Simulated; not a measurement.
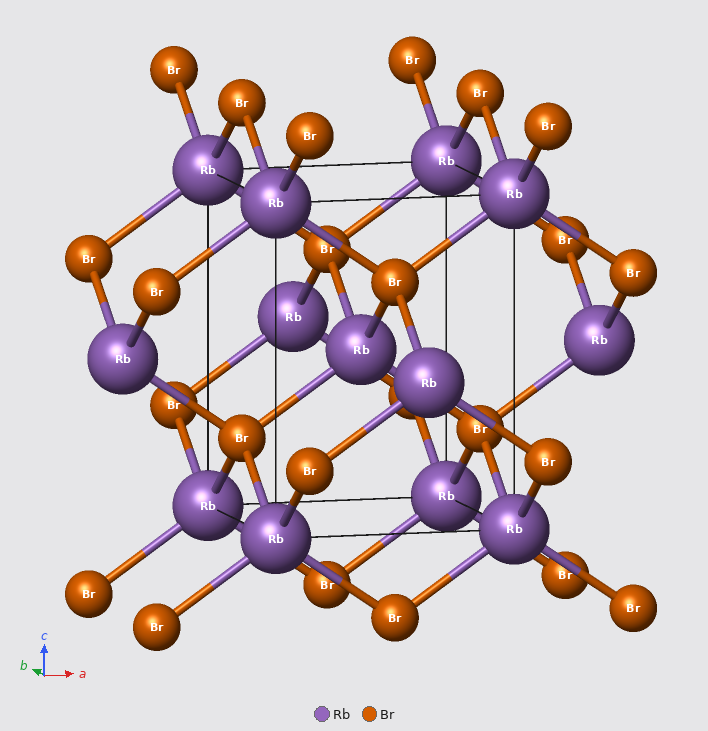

The figure gives a ball-and-stick picture of the atoms, viewed slightly off an axis. The conventional unit cell is outlined; an atom on or near a face, edge or corner is repeated at each equivalent position. Bonded atoms from the next cells complete the picture.

RbBr, space group I-4m2 (No. 119), a = 5.534 Å, b = 5.534 Å, c = 7.564 Å, α = 90.00°, β = 90.00°, γ = 90.00°. The structure comes from a structure type filled with these elements by a generator (whether the compound takes this form wasn't checked). The cell was then strained or its atoms displaced on purpose. A calculation with the program used it as input.

This one geometry was computed with an electronic-structure code (DFT, plane waves, PAW) at three levels of theory: PBE, HSE06 and r2SCAN. It was relaxed with r2SCAN and then strained.

Q: How does the band gap change with the level of theory?

A: PBE: a gap of 4.06 eV, indirect; r2SCAN: a gap of 4.64 eV, indirect; HSE06: a gap of 5.16 eV, indirect.

Q: Collect the results in a table.

A:
| level | cutoff (eV) | k-mesh of the run's cell | gap (eV) | pressure (GPa) |
| --- | --- | --- | --- | --- |
| PBE | 420 | 6×6×6 | 4.06 | 0.2 |
| HSE06 | 420 | 4×4×4 | 5.16 | 0.1 |
| r2SCAN | 500 | 6×6×6 | 4.64 | 0.0 |

Gaps are taken on the k-mesh, the band path or extra points of each run.

Wall times with 2 atoms in the input: PBE single point, 7.5 s; r2SCAN single point, 21 s; HSE06 single point, 3.1 min. They ran on 4 threads (processor not recorded). Launch command: `dft run input.yaml --threads 4 --pin off --max-ram 3686MiB --backend cpu --events-out ev --progress --plain --runs-dir out`. Each time covers all that its run computed. The program was a development build.
